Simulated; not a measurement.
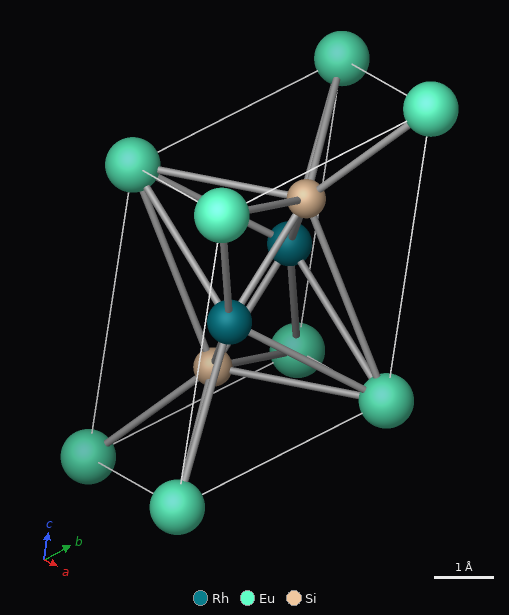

Figure: ball-and-stick view slightly off an axis. One simulation cell is outlined, and atoms on its boundary appear in each equivalent place.

```xyz
5
Lattice="0.0000 4.1616 0.0000 4.1616 0.0000 0.0000 2.0808 2.0808 -5.1890" Properties=species:S:1:pos:R:3 pbc="T T T"
Rh    2.0808    4.1616   -2.5945
Rh    4.1616    2.0808   -2.5945
Eu    0.0000    0.0000    0.0000
Si    2.0808    2.0808   -1.2142
Si    4.1616    4.1616   -3.9748
```

Run with DFT, PAW plane waves, PBE and these settings: an energy cutoff of 420 eV, Brillouin-zone sampling on a 5×5×5 mesh, Fermi-Dirac smearing of 0.1 eV, spinor wavefunctions. The state is ferromagnetic.

### How charged are the atoms, by the Bader scheme?

Eu +1.37 e; Si +0.03 e; Rh -0.71 e.

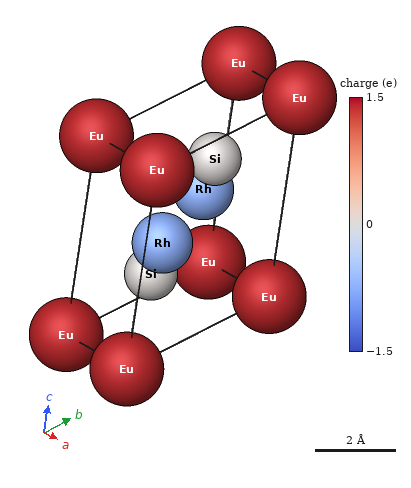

The atoms coloured by those charges.

The picture shows a generated cell, made by putting these elements into a known structure type (the compound may or may not exist in this form); the geometry isn't optimised. It was run through an electronic-structure code as a DFT input.

At this level of theory the cell isn't at rest (stretched, at -7 GPa and force components up to 1.8 eV/Å), so its distances can differ from those at equilibrium, the more so the softer the solid, and its magnetic state may change on relaxation.

Cost: the run behind this (5 atoms in its input) needed 5.2 min of wall time on 2 threads (processor not recorded). The program was a development build.
